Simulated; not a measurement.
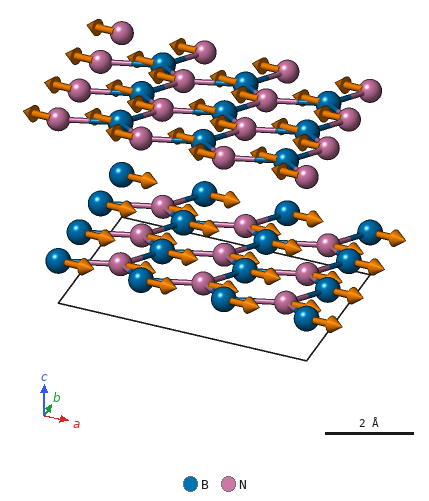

The lowest optical mode of a free-standing layer of BN (a generated structure), space group P-3m1 (No. 164), at the zone centre. The orange arrows are the displacements of the atoms (eigenvector over the root of the mass), of arbitrary overall length and sign. A ball-and-stick model of the 3 × 3 repeat of the cell, outlined in the plane, without the vacuum, seen slightly off an axis.

Level of theory: DFT PBE+D3(BJ), scalar-relativistic, plane waves, PAW. (plane-wave cutoff 420 eV; k-point mesh 12 × 12 × 1; occupations fixed; no spin polarisation)

Frequencies are those without the non-analytic (LO–TO) term.

> Is this crystal at a minimum with respect to the drawn distortion?

Yes: this softest mode has a real frequency, and so have all others here. That speaks for this wave vector alone: the rest of the zone isn't judged here. This is the E_g mode (doubly degenerate; one member of the set is drawn) at 30 cm⁻¹, the lowest optical level, Raman-active by symmetry. All motion is along a of the drawn cell; whole layers move rigidly against one another; the kinetic energy is shared as N 56 %, B 44 %.

Cost: the PBE+D3(BJ) phonon run behind this took 6 min of wall time on one thread of Intel Xeon at 2.7 GHz, with a peak memory of 0.77 GiB. The command was `dft run input.yaml --threads 1 --pin off --max-ram 2560MiB --backend cpu --events-out ev --progress --plain --runs-dir out`. The host was shared with other jobs. The program was a development build.
